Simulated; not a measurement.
# Calculations on Te$_{31}$Sn$_{31}$Bi

### Relaxation

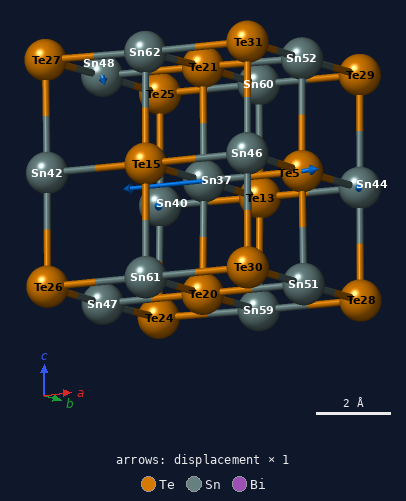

This is a relaxation of a defect cell of composition Te₃₁Sn₃₁Bi (cell charge −1). The starting structure is drawn; blue arrows show the displacements, at their true length.

Style: ball-and-stick. Shown: the atoms within 5.8 Å of the atom that moves most (axes of the cell of the calculation (origin shifted)), from a free direction.

Theory: DFT, PBEsol, PAW, plane waves. (plane-wave cutoff 420 eV; k-point mesh 1 × 1 × 1; mesh shifted by (0.25, 0.25, 0.25); collinear spin; atoms relaxed in a fixed cell; force threshold 0.03 eV/Å; at most 80 steps)

Which element moves most?

Tin: up to 2.52 Å, against 0.52 Å for tellurium.

Describe the change and its energy.

After 20 geometry steps the energy has fallen by 1.818 eV per cell of the calculation. Largest force component: 0.4 eV/Å at the start, 0.017 eV/Å at the end. The atom that moves furthest is Sn37 (2.52 Å along −a). Largest moves by element: Sn 2.52 Å, Te 0.52 Å, Bi 0.04 Å. The lattice vectors keep their values. Some distances before and after: Te5–Sn37 3.095 → 6.127 Å, Te21–Sn37 3.178 → 4.096 Å, Te13–Sn37 3.187 → 4.068 Å, Te20–Sn37 3.132 → 3.903 Å. Near contacts open, among them: Te5–Sn37 (3.10 → 6.13 Å). The program noted that the starting moments weren't kept.

Limits of the set-up: the cell is charged, on a uniform background, and energies carry no finite-size correction.

### Relaxation

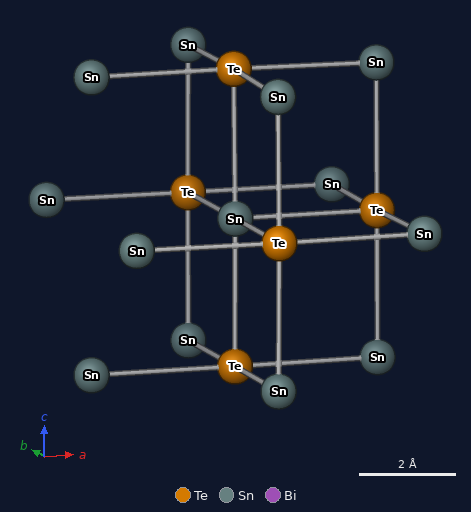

This is the input geometry for a relaxation of a defect cell of composition Te31Sn31Bi (cell charge −1). Style: ball-and-stick. Shown: the atoms within 5.0 Å of the atom that moves most (axes of the cell of the calculation (origin shifted)), slightly off an axis.

All numbers below come from DFT, PBEsol, PAW, plane waves.

Set-up: plane-wave cutoff 420 eV; k-point mesh 1 × 1 × 1; mesh shifted by (0.25, 0.25, 0.25); no spin polarisation; atoms relaxed in a fixed cell; force threshold 0.03 eV/Å; at most 80 steps.

```
Te Sn Bi
1.0
    12.56900    0.00000    0.00000
     0.00000   12.56900    0.00000
     0.00000    0.00000   12.56900
Te Sn Bi
31 31 1
Cartesian
  3.1527 0.0265 0.0090
  3.1627 6.2931 0.0110
  3.1678 6.3272 6.2706
  9.4072 0.0267 0.0250
  9.3952 12.5474 6.2811
  9.4390 6.2576 0.0069
  9.4044 6.3065 6.2982
  12.5529 3.1466 0.0386
  12.5418 3.1386 6.2711
  12.5610 9.4353 0.0036
  12.5666 9.4133 6.2429
  6.2889 3.1269 0.0494
  6.2658 3.1912 6.2779
  6.2623 9.4117 12.5636
  6.2614 9.3946 6.2871
  0.0213 12.5673 3.1678
  0.0088 0.0060 9.4107
  12.5684 6.2681 3.1490
  12.5480 6.2469 9.4306
  6.2827 12.5408 3.1339
  6.2668 0.0085 9.4440
  6.2802 6.2708 3.1586
  6.2944 6.2489 9.4244
  3.1204 3.1332 3.1891
  3.1486 3.1563 9.4104
  3.1543 9.4331 3.1317
  3.1083 9.4031 9.4242
  9.4461 3.1515 3.1526
  9.4385 3.1304 9.4108
  9.4549 9.4176 3.1494
  9.4382 9.4290 9.4166
  0.0029 12.5622 0.0005
  0.0558 0.0242 6.2620
  0.0330 6.2679 12.5462
  0.0061 6.3103 6.2670
  6.2696 12.5662 0.0095
  6.3003 0.0048 6.2660
  6.2781 6.2468 12.5389
  3.1269 3.1487 12.5636
  3.1576 3.1446 6.2934
  3.1464 9.3879 12.5675
  3.1485 9.4241 6.2890
  9.4511 3.1607 12.5549
  9.4141 3.1769 6.2820
  9.4076 9.4400 12.5418
  9.4448 9.4153 6.3143
  3.1421 12.5422 3.1173
  3.1360 12.5256 9.4409
  3.1196 6.2892 3.1313
  3.1092 6.3097 9.4407
  9.4227 0.0281 3.1534
  9.3869 12.5658 9.4132
  9.4095 6.2707 3.1360
  9.4181 6.2748 9.3976
  0.0028 3.1428 3.1258
  0.0310 3.1478 9.3622
  12.5636 9.4218 3.0824
  12.5461 9.4225 9.4598
  6.2614 3.1391 3.1456
  6.2605 3.1422 9.4161
  6.2520 9.4167 3.1405
  6.2393 9.4156 9.3907
  6.2716 6.2682 6.2485
```

Question: Where does the relaxation end?

Answer: The largest move is that of Sn37, 2.50 Å along −a. By element the largest moves are Sn 2.50 Å, Te 0.49 Å, Bi 0.04 Å. The lattice vectors keep their values. Among the contacts that change: Te5–Sn37 3.095 → 6.089 Å, Te21–Sn37 3.178 → 4.086 Å, Te13–Sn37 3.187 → 4.060 Å, Te20–Sn37 3.132 → 3.899 Å. Near contacts open, among them: Te5–Sn37 (3.10 → 6.09 Å). Over 20 geometry steps the energy falls by 1.831 eV per cell of the calculation. The largest force component goes from 0.4 to 0.027 eV/Å. Cost: 21 s on 1 × NVIDIA GB200 with 8 threads of Arm Neoverse-V2, peak memory 2.2 GiB.

The end point in the same view:

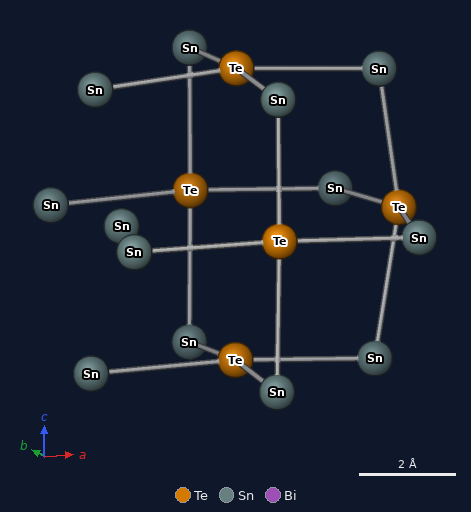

Limits of the set-up: the cell is charged, on a uniform background, and energies carry no finite-size correction.

### Defect

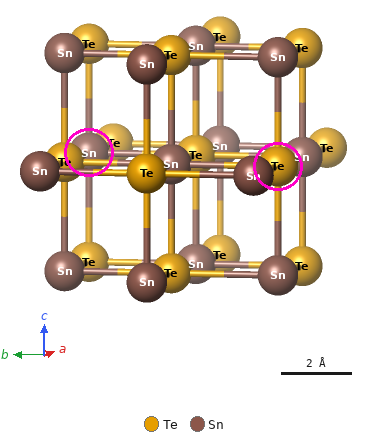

Perfect SnTe. Style: ball-and-stick. Shown: the atoms within 6.0 Å of one point, from a free direction.

These are results of DFT, PBEsol, PAW, plane waves, not measurements. (plane-wave cutoff 420 eV; k-point mesh 1 × 1 × 1; mesh shifted by (0.25, 0.25, 0.25); no spin polarisation) Fermi-Dirac smearing of 0.01 eV. A uniform background neutralises the charged cell. The axes drawn are those of the host's conventional cell.

A tin atom is replaced by bismuth and a tellurium atom is taken out (a vacancy), the two sites 7.0 Å apart at the ringed places, in charge state −1. The supercell has 64 sites, and the atoms are relaxed at the host's cell.

### How do the neighbours respond?

In the host the Sn atom has 6 Te at 3.14 Å; the Bi atom ends with 6 Te at 3.05 to 3.25 Å. Around the empty Te site the host had 6 Sn at 3.14 Å; after relaxation the nearest atoms are 1 Sn at 0.63 Å. Of the host's atoms, a tin atom moves furthest from its site, by 2.51 Å. The Bi atom itself moves about 0.10 Å from where it was put, the exact value depending on how a shift of the host is counted.

The relaxed defect, seen from the same direction:

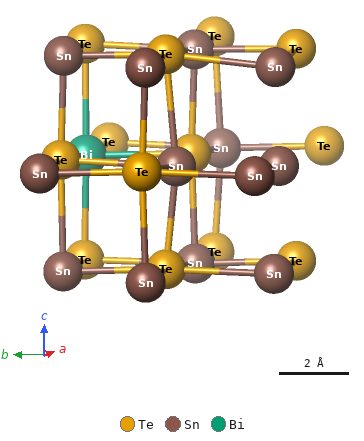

Limits of the set-up: the cell is charged, on a uniform background, and energies carry no finite-size correction.
